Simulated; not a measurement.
# SbPt: a failed or faulty run and its cure

System: SbPt (2 atoms in the cell).
Method of run 1: DFT, PBE, plane waves, PAW, no spin polarisation.

The structure is a generated one, with these elements put on the sites of a known structure type; it need not be a known phase. The run did not end well. Text and figures count atoms from 1; the logs count them from 0 in places.

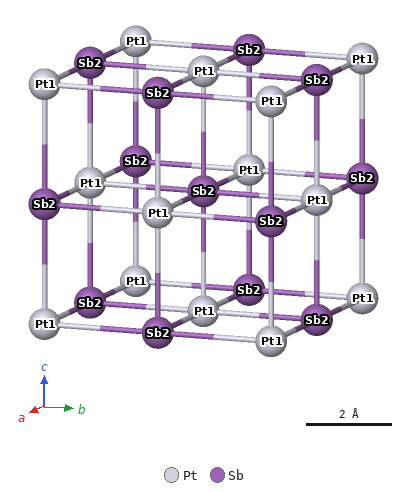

**Figure 1.** The structure as given in the input (ball-and-stick view of the cell 4 times as large as that of the calculation, set on its symmetry axes, seen slightly off an axis; atoms are numbered from 1 in the order of the input).

**Input file, run 1**
```yaml
crystal:
  lattice:
    - [0.0, 2.900574, 2.900574]
    - [2.900574, 0.0, 2.900574]
    - [2.900574, 2.900574, 0.0]
  atoms:
    - { symbol: Pt, position: [0.0, 0.0, 0.0] }
    - { symbol: Sb, position: [0.5, 0.5, 0.5] }
  symmetry: { tolerance: 0.0003 }
kpoints:
  mp_grid: { grid: [3, 3, 3], shift: [0.5, 0.5, 0.5] }
magnetization:
  spin_polarized: false
scf:
  occupations: { method: fermi_dirac }
hamiltonian:
  pseudopotentials: { kind: paw }
  xc: pbe
basis:
  ecutwfc: "22.0 Ry"
output:
  forces: true
  stress: true
  eigenvalues: true
relax:
  max_steps: 40
  cell: {}
```

Command:
```bash
dft run input.yaml --threads 1 --pin off --max-ram 2560MiB --backend cpu --events-out ev --progress --plain --runs-dir out
```

Hardware: 1 thread of Arm Neoverse V2, 24 GiB of memory available, shared host.

**Output, shortened to warnings, some set-up lines, iterations and results (run 1)**
```
Warning: basis.ecutwfc = 299.325248705868 eV is below the records' recommended 420 eV, and the density's cutoff is lower with it unless basis.ecutrho_ratio is high enough to keep the records' density cutoff: compare with a run at a higher cutoff
Warning: crystal.symmetry: narrowed to the stabiliser of the k-point mesh — unitary ops 48 → 12; excluded 36 operations that carry a point of the 3×3×3 mesh (shift [0.5, 0.5, 0.5]) off the mesh (the run samples exactly the mesh kpoints.mp_grid names, as under crystal.symmetry.detect: false, and its converged state has the mesh's symmetry, not the crystal's; ε∞, the Born charges and the force …
Error: variable-cell relaxation did not converge after 41 `relax_step` rows, as none of its last 13 fresh-basis SCF(s) at a relaxed cell met both thresholds with a finite energy. The last misses `relax.cell.stress_tol`: largest allowed force component 4.94e-29 eV/Å (`relax.f_tol` 1.00e-2 eV/Å), stress off the target on the free part of the cell 2.52e-1 GPa (`relax.cell.stress_tol` 5.00e-2 GPa), …
Basis set: ecut = 299.325248705868 eV, 537 PW (Γ), exchange–correlation on 48×48×48 points (8 copies of the dense FFT grid, shifted against one another)
Symmetry: 12 space group operations
k-points: 6 of 27
Initial density: superposition of atomic densities (neutral atoms: chi_scale 0, normalization atom), corrected by the library's trained network
[...]
SCF iter   1: F=—  HF=-19007.391963 eV  |F-HF|=—  |Δ(HF+E_count)|=         —  Δρ=7.00e-3  dr2=1.85e-2  ethr=1.77e-3  ⟨swp⟩=5.5  Hψ=545  notcnv=0
SCF iter   2: F=—  HF=-19007.389046 eV  |F-HF|=—  |Δ(HF+E_count)|=   2.92e-3  Δρ=3.08e-3  dr2=3.21e-3  ethr=5.62e-5  ⟨swp⟩=2.0  Hψ=201  notcnv=0
SCF iter   3: F=—  HF=-19007.389319 eV  |F-HF|=—  |Δ(HF+E_count)|=   2.74e-4  Δρ=5.70e-4  dr2=5.76e-5  ethr=9.74e-6  ⟨swp⟩=2.0  Hψ=162  notcnv=0  defer=1
SCF iter   4: F=—  HF=-19007.389364 eV  |F-HF|=—  |Δ(HF+E_count)|=   4.49e-5  Δρ=1.20e-4  dr2=5.58e-6  ethr=1.75e-7  ⟨swp⟩=2.2  Hψ=209  notcnv=0  defer=1
SCF iter   5: F=-19007.389361 eV  HF=-19007.389361 eV  |F-HF|=2.02e-8  |Δ(HF+E_count)|=   2.88e-6  Δρ=1.76e-5  dr2=7.49e-8  ethr=1.69e-8  ⟨swp⟩=2.0  Hψ=190  notcnv=0  defer=1
[... 282 lines ...]
SCF iter   4: F=—  HF=-19007.625565 eV  |F-HF|=—  |Δ(HF+E_count)|=   1.19e-8  Δρ=2.00e-6  dr2=1.80e-9  ethr=3.52e-11  ⟨swp⟩=2.0  Hψ=170  notcnv=0
SCF iter   5: F=—  HF=-19007.625565 eV  |F-HF|=—  |Δ(HF+E_count)|=  1.35e-10  Δρ=6.80e-7  dr2=2.41e-10  ethr=5.44e-12  ⟨swp⟩=2.7  Hψ=188  notcnv=0
SCF iter   6: F=-19007.625565 eV  HF=-19007.625565 eV  |F-HF|=3.64e-12  |Δ(HF+E_count)|=  2.18e-11  Δρ=1.63e-7  dr2=1.47e-11  ethr=1.00e-12  ⟨swp⟩=4.2  Hψ=577  notcnv=0
SCF 41 converged in 6 iterations: F = -19007.625565 eV  dr2 = 1.47e-11
relax step  41: F+E_penalty+E_count = -19007.62556495 eV  Δ(F+E_penalty+E_count) = +4.437e-3 eV  max|allowed force component| = 4.944e-29 eV/Å  Δτ_max = 0.0000 Å  P = -0.019 …
basis re-selected at this cell: Δ(F+E_penalty+E_count) = +4.437e-3 eV, ΔP = -0.012 GPa vs the last step (what re-selecting the basis moved, of the pressure what is left beyond the Pulay correction that the steps carried, after the strain that the cell walked since its last selection, with what the …
Step failed. What follows is not a result of the run: it is the report of the last solve that finished, which converged after 6 SCF iterations.
Free energy (F): -19007.625565 eV
Harris-Foulkes:  -19007.625565 eV  (|F-HF|=3.64e-12)
Internal energy: -19007.568721 eV  (E = F + TS)
E sigma→0 (E₀):  -19007.597143 eV
Entropy (-TS):   -0.056844 eV (-28.422 meV/atom)
Fermi energy:    15.254907 eV
--- Per-component energies (eV) ---
  E_band       = -359.481044
  E_kinetic    = 849.567418
  E_local      = -3313.060338  (includes V_loc(G=0)·N_el)
  E_nonlocal   = 561.159266
  E_hartree    = 1365.169909
  E_xc         = -401.268906
  E_vxc        = -400.499557  (∫ρ·V_xc dr)
  E_paw        = -14031.039647  (= ΣΔE_a)
  E_vpaw       = -786.987976  (= ΣTr[D̂ρ^β])
  E_aug_tail   = 0.000215  (compensation charges beyond the density's cutoff)
  E_ewald      = -4038.096638
  E_smearing   = -0.056844  (= −TS)
  E_closure    = -0.000000  (closes the sum)
  Σ components = -19007.625565   (vs F -19007.625565, Δ=0.00e0)
--- Forces (eV/Å), atoms counted from 1 ---
  atom   1  Pt     0.00000000    -0.00000000    -0.00000000
  atom   2  Sb    -0.00000000    -0.00000000     0.00000000
  max |Σ_I F_I| component: 1.03e-28 eV/Å
--- Stress (GPa, compression-positive) ---
       -0.018702      -0.116543      -0.116543
       -0.116543      -0.018702      -0.116543
       -0.116543      -0.116543      -0.018702
  P = ⅓ Tr σ = -0.0187 GPa (-0.187 kbar)
End of that report.
this run last wrote the structure of step 41 to [file]
[...]
```

**Diagnose this run and give a change of the input that cures it.**

Settings noted for this run: basis.ecutwfc set to 22.0 Ry (from 420); kpoints.mp_grid.grid set to [3, 3, 3] (from [5, 5, 5]); kpoints.mp_grid.shift set to [0.5, 0.5, 0.5] (from [0, 0, 0]). The run did not converge: “variable-cell relaxation did not converge after 41 `relax_step` rows, as none of its last 13 fresh-basis SCF(s) at a relaxed cell met both thresholds with a finite energy …” Its last values aren't those of a finished run. The program warns: the cutoff is below the recommended one; the k-point mesh lowers the symmetry that the run can use.

A run of the same system that converges differs from this input as follows (lines with − go, lines with + come):
```diff
-  mp_grid: { grid: [3, 3, 3], shift: [0.5, 0.5, 0.5] }
+  mp_grid: { grid: [5, 5, 5], shift: [0, 0, 0] }
-  ecutwfc: "22.0 Ry"
+  ecutwfc: 420
```

**Output, shortened to warnings, some set-up lines, iterations and results (run 2)**
```
Basis set: ecut = 420 eV, 941 PW (Γ), exchange–correlation on 60×60×60 points (8 copies of the dense FFT grid, shifted against one another)
Symmetry: 48 space group operations
k-points: 10 of 125
Initial density: superposition of atomic densities (neutral atoms: chi_scale 0, normalization atom), corrected by the library's trained network
[...]
SCF iter   1: F=—  HF=-19007.778006 eV  |F-HF|=—  |Δ(HF+E_count)|=         —  Δρ=3.37e-3  dr2=8.05e-3  ethr=1.77e-3  ⟨swp⟩=6.0  Hψ=960  notcnv=0
SCF iter   2: F=—  HF=-19007.776530 eV  |F-HF|=—  |Δ(HF+E_count)|=   1.48e-3  Δρ=1.10e-3  dr2=3.26e-4  ethr=2.44e-5  ⟨swp⟩=2.1  Hψ=342  notcnv=0
SCF iter   3: F=—  HF=-19007.776612 eV  |F-HF|=—  |Δ(HF+E_count)|=   8.27e-5  Δρ=6.06e-4  dr2=1.12e-4  ethr=9.89e-7  ⟨swp⟩=1.7  Hψ=231  notcnv=0
SCF iter   4: F=—  HF=-19007.776641 eV  |F-HF|=—  |Δ(HF+E_count)|=   2.86e-5  Δρ=1.05e-4  dr2=9.43e-6  ethr=3.39e-7  ⟨swp⟩=2.4  Hψ=310  notcnv=0
SCF iter   5: F=—  HF=-19007.776636 eV  |F-HF|=—  |Δ(HF+E_count)|=   5.25e-6  Δρ=2.61e-5  dr2=3.35e-7  ethr=2.86e-8  ⟨swp⟩=2.0  Hψ=281  notcnv=0
[... 27 lines ...]
SCF iter   4: F=—  HF=-19008.040464 eV  |F-HF|=—  |Δ(HF+E_count)|=   1.65e-8  Δρ=3.13e-6  dr2=3.12e-9  ethr=7.10e-11  ⟨swp⟩=2.6  Hψ=350  notcnv=0
SCF iter   5: F=—  HF=-19008.040464 eV  |F-HF|=—  |Δ(HF+E_count)|=   1.03e-9  Δρ=6.81e-7  dr2=3.19e-10  ethr=9.47e-12  ⟨swp⟩=2.3  Hψ=296  notcnv=0
SCF iter   6: F=-19008.040464 eV  HF=-19008.040464 eV  |F-HF|=1.09e-11  |Δ(HF+E_count)|=  2.18e-11  Δρ=1.50e-7  dr2=6.98e-12  ethr=1.00e-12  ⟨swp⟩=4.6  Hψ=953  notcnv=0
SCF 5 converged in 6 iterations: F = -19008.040464 eV  dr2 = 6.98e-12
relax step   5: F+E_penalty+E_count = -19008.04046399 eV  Δ(F+E_penalty+E_count) = +2.417e-3 eV  max|allowed force component| = 1.223e-29 eV/Å  Δτ_max = 0.0000 Å  P = +0.000 …
basis re-selected at this cell: Δ(F+E_penalty+E_count) = +2.417e-3 eV, ΔP = +0.013 GPa vs the last step (what re-selecting the basis moved, of the pressure what is left beyond the Pulay correction that the steps carried, after the strain that the cell walked since its last selection, with what the …
SCF converged after 6 iterations
Free energy (F): -19008.040464 eV
Harris-Foulkes:  -19008.040464 eV  (|F-HF|=1.09e-11)
Internal energy: -19007.989453 eV  (E = F + TS)
E sigma→0 (E₀):  -19008.014958 eV
Entropy (-TS):   -0.051011 eV (-25.506 meV/atom)
Fermi energy:    15.524526 eV
--- Per-component energies (eV) ---
  E_band       = -358.200388
  E_kinetic    = 847.151313
  E_local      = -3319.598888  (includes V_loc(G=0)·N_el)
  E_nonlocal   = 564.226066
  E_hartree    = 1368.982342
  E_xc         = -400.797610
  E_vxc        = -399.899195  (∫ρ·V_xc dr)
  E_paw        = -14032.112788  (= ΣΔE_a)
  E_vpaw       = -788.044504  (= ΣTr[D̂ρ^β])
  E_aug_tail   = 0.000195  (compensation charges beyond the density's cutoff)
  E_ewald      = -4035.840083
  E_smearing   = -0.051011  (= −TS)
  E_closure    = 0.000000  (closes the sum)
  Σ components = -19008.040464   (vs F -19008.040464, Δ=0.00e0)
--- Forces (eV/Å), atoms counted from 1 ---
  atom   1  Pt     0.00000000    -0.00000000     0.00000000
  atom   2  Sb     0.00000000    -0.00000000     0.00000000
  max |Σ_I F_I| component: 2.60e-29 eV/Å
--- Stress (GPa, compression-positive) ---
        0.000277       0.000000       0.000000
        0.000000       0.000277       0.000000
        0.000000       0.000000       0.000277
  P = ⅓ Tr σ = 0.0003 GPa (0.003 kbar)
--- Relaxed structure (4 steps of the walk, 4 accepted, 1 SCFs on fresh bases) ---
  F+E_penalty+E_count = -19008.04046399 eV   max|allowed force component| = 1.223e-29 eV/Å   (the final SCF, on the basis selected at the relaxed cell)
  cell:  # Å, volume = 42.5125 Å³
    - [2.573898418395895e-33, 2.7701015540380123, 2.7701015540380123]
    - [2.7701015540380123, 3.841633909650386e-33, 2.7701015540380123]
    - [2.7701015540380123, 2.7701015540380123, -1.3439043736762119e-33]
  atoms:
[...]
```

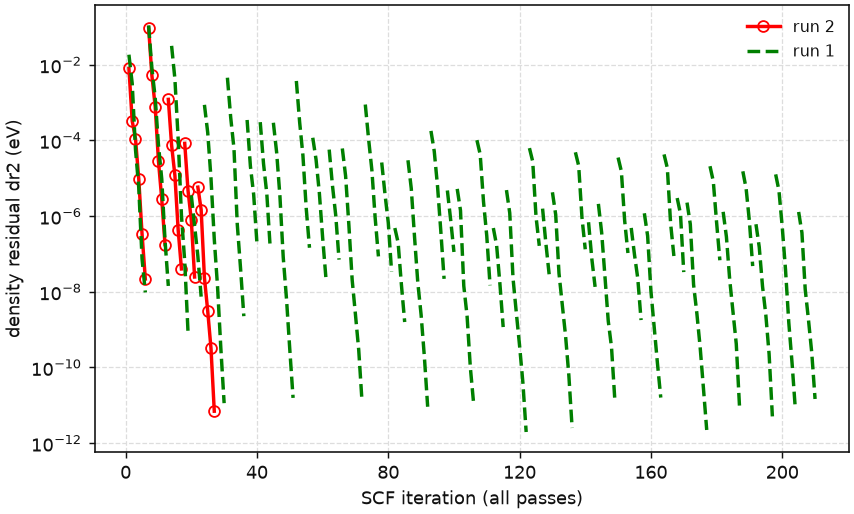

**Figure 2.** Convergence of the two runs: density residual dr2 against the SCF iteration. A break in a curve parts two SCF passes. Run 2 takes 27 iterations in all, and run 1 stops after 210.

**The two runs side by side**

```tsv
quantity	run 1	run 2
outcome	not converged	converged
free energy per atom (eV)	–	−9504.0202
pressure (GPa)	–	0.00
volume per atom (Å³)	–	21.26
largest force (eV/Å)	–	0.000
SCF iterations	–	27
irreducible k-points	–	10
wall time (shared host)	16 s	3.9 s
```

Notes on run 2: Spin–orbit coupling is left out, which matters for Pt.
